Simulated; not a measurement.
Ta5N

The calculation's input:

```
crystal:
  lattice:
    - [-1.6254240814, 1.6254240814, 9.0939595823]
    - [1.6254240814, -1.6254240814, 9.0939595823]
    - [1.6254240814, 1.6254240814, -9.0939595823]
  atoms:
    - { symbol: Ta, position: [0.6131857301, 0.6131857301, 0.0] }
    - { symbol: Ta, position: [0.3868142699, 0.3868142699, 0.0] }
    - { symbol: Ta, position: [0.0, 0.0, 0.0] }
    - { symbol: Ta, position: [0.2040264177, 0.2040264177, 0.0] }
    - { symbol: Ta, position: [0.7959735823, 0.7959735823, 0.0] }
    - { symbol: "N", position: [0.5, 0.5, 0.0] }
basis:
  ecutwfc: 420
kpoints:
  mp_grid: { grid: [14, 14, 14] }
  band_path:
    path:
      - [[0.0, 0.0, 0.0], [0.0, 0.0, 0.5], [0.25, 0.25, 0.25], [0.0, 0.5, 0.0], [0.0, 0.0, 0.0], [0.5, 0.5, -0.5], [0.2579867, 0.7420133, -0.2579867]]
      - [[-0.2579867, 0.2579867, 0.2579867], [0.0, 0.0, 0.0]]
      - [[0.0, 0.0, 0.5], [-0.0159734, 0.0159734, 0.5]]
      - [[0.5, 0.5, -0.0159734], [0.5, 0.5, -0.5]]
    npoints: 10
hamiltonian:
  xc: pbe
scf:
  occupations: { method: gaussian, width: 0.1 }
output:
  forces: true
  stress: true
  eigenvalues: true
  populations: true
  dos: { projected: true, de: 0.02 }
  bader: false
  write_density: true
  write_potential: true
  elf: true
  volumetric_format: npy
magnetization:
  noncollinear: true
  spin_orbit: true
```

Run with:

```sh
dft run input.yaml --threads 1 --pin off --max-ram 2560MiB --backend cpu --events-out ev --progress --plain --runs-dir out
```

Below, planes, directions and counts refer to the conventional cell (a = 3.25 Å, b = 3.25 Å, c = 18.19 Å, α = 90.00°, β = 90.00°, γ = 90.00°).

Space group I4/mmm; a generated structure, not necessarily the stable one.

Method: DFT PBE, spin-orbit coupling, plane waves, PAW.

The density is the valence pseudo-density of a PAW calculation; it isn't the true density close to the nuclei.

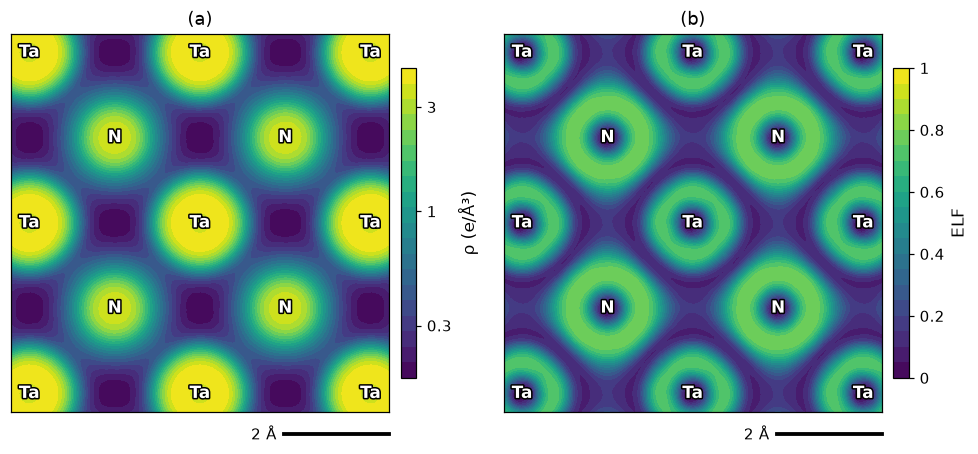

Figure 1. (a) valence charge density (pseudo); (b) ELF on the (001) plane of the conventional cell.

What does the map show?

Answer. The section cuts through Ta and N sites.
Ta–N (2.30 Å): the density is about 0.42 e/Å³ at the midpoint; the ELF peaks at about 0.80 in the valence shell of N, 0.7 Å from its nucleus, and is about 0.15 at the midpoint: no shared electron pair shows on this line.
Between the atoms the lowest density in this plane is 0.17 e/Å³.
The features right at Ta lie inside the PAW spheres, where the map follows smoothed inner orbitals and isn't to be read closely.

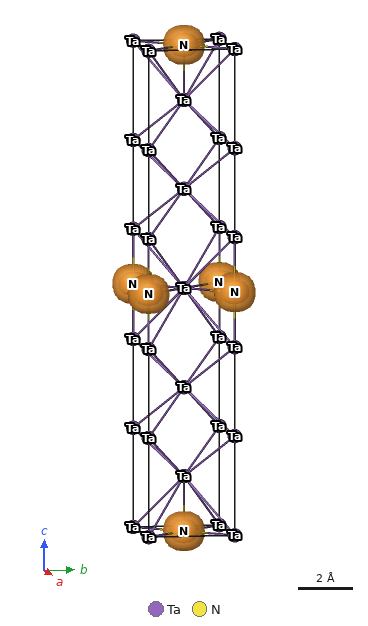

Figure 2. Isosurface of the ELF at 0.75 (orange), seen slightly off an axis. Only the valence region is drawn (cores and ρ < 0.01 e/Å³ removed). Sticks mark near contacts.

Where are the electrons localised?

Answer. The surface consists of two regions wrapped around N (the valence shell of each), counted in one cell of 12 atoms. Regions shared between cells count once. Profiles from the grid: Ta–N (2.06 Å): the ELF peaks at about 0.85 in the valence shell of N, 0.6 Å from its nucleus, and drops to about 0.20 between the two atoms; no localised pair shows between them. Ta–Ta (2.83 Å): the ELF is about 0.30 at the midpoint.

Metal or insulator at this level of theory?

Answer. It has no gap at the Fermi level in this calculation; for some compounds with open d or f shells that is a failure of the functional, or of the magnetic order tried, and not a property.

Cost: the PBE single point with spin-orbit coupling behind this (6 atoms in its input) took 9.4 min of wall time on one thread of Intel Xeon Platinum 8488C (Sapphire Rapids), with a peak memory of 2.2 GiB. The host was shared with other jobs. The program was a development build.
